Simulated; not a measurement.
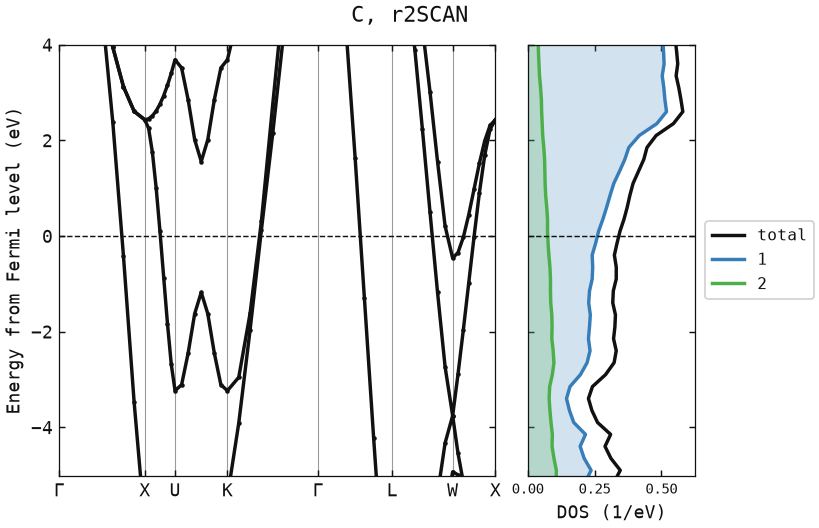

Band structure and density of states. Energies are counted from the Fermi level. The path runs straight from each named point to the next. The partial curves are projected on Löwdin-orthogonalised atomic shells.

Calculation on C, space group Fm-3m, 1 atom in the cell, a structure borrowed from another compound.

Computed with an electronic-structure code: DFT with r2SCAN, PAW plane waves, no spin polarisation, 19×19×19 k mesh, Fermi-Dirac smearing of 0.1 eV.

Question: The numbered curves are projections. Which is which? The candidates: C 2p, C 2s.

Answer: 1 is C 2p; 2 is C 2s.

Question: Is there a gap at the Fermi level?

Answer: A metal: 3 bands cross the Fermi level along this path.

The structure was built from a prototype or by substitution, so it need not be a known phase.

Time and hardware: the run behind this took 3.8 s of wall time on one thread (processor not recorded). The program was a development build.
